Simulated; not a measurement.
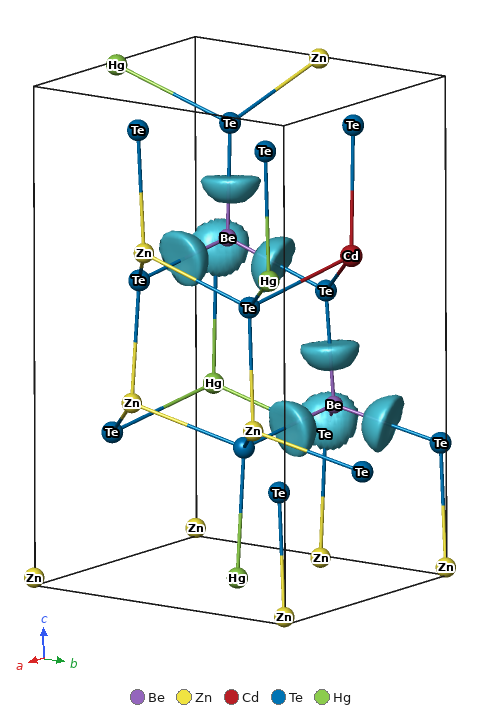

Be₂Zn₅CdHg₄Te₁₂. Isosurface of the ELF at 0.75 (cyan), seen slightly off an axis. Only the valence region is drawn (cores and ρ < 0.01 e/Å³ removed). Sticks mark near contacts.

Space group P1; a generated structure, not necessarily the stable one.

All numbers below come from DFT PBE, scalar-relativistic, plane waves, PAW.

```
Be Zn Cd Te Hg
1.0
     0.02819   -6.19246   -6.27346
    -6.32413   -6.19703    0.03277
    -6.32738    6.23305   -6.28585
Be Zn Cd Te Hg
2 5 1 12 4
Direct
  0.33112 0.34145 0.65739
  0.16889 0.66010 0.33185
  0.00888 0.50136 0.99683
  0.00145 0.99755 0.01571
  0.83656 0.33327 0.67587
  0.67175 0.66205 0.32903
  0.66149 0.17000 0.34529
  0.32662 0.83328 0.65913
  0.85391 0.32229 0.92305
  0.85045 0.82898 0.92031
  0.67403 0.64911 0.57552
  0.64567 0.19091 0.59111
  0.48522 0.50437 0.26477
  0.51175 0.99500 0.25792
  0.32039 0.34588 0.88646
  0.31782 0.83642 0.92020
  0.18063 0.63711 0.55965
  0.16859 0.18997 0.59646
  0.00553 0.51979 0.24474
  0.99751 0.97546 0.26315
  0.83797 0.83363 0.65961
  0.50540 0.48952 0.00474
  0.49818 0.00776 0.99374
  0.15853 0.17216 0.33524
```

> Where are the electrons localised?

At this value the surface marks out eight regions between bonded Be–Te atoms (shared pairs), counted in one cell of 24 atoms. Regions shared between cells count once.

Values along the shortest contacts:
Be–Te (2.48 Å): the ELF peaks at about 0.90 between the atoms: localised, covalent bonding. Zn–Te (2.65 Å): the ELF peaks at about 0.70 between the atoms.

> Metal or insulator at this level of theory?

It is gapped, with a Kohn–Sham gap of 0.46 eV on the k-point mesh (the band edges may lie off the mesh, which would make the gap smaller).

Cost: the PBE single point behind this (24 atoms in its input) took 6.2 min of wall time on 4 threads of Arm Neoverse V2, with a peak memory of 5.3 GiB. Command: `dft run input.yaml --threads 4 --pin off --max-ram 9216MiB --backend cpu --events-out ev --progress --plain --runs-dir out`. The host was shared, and the program was a development build.
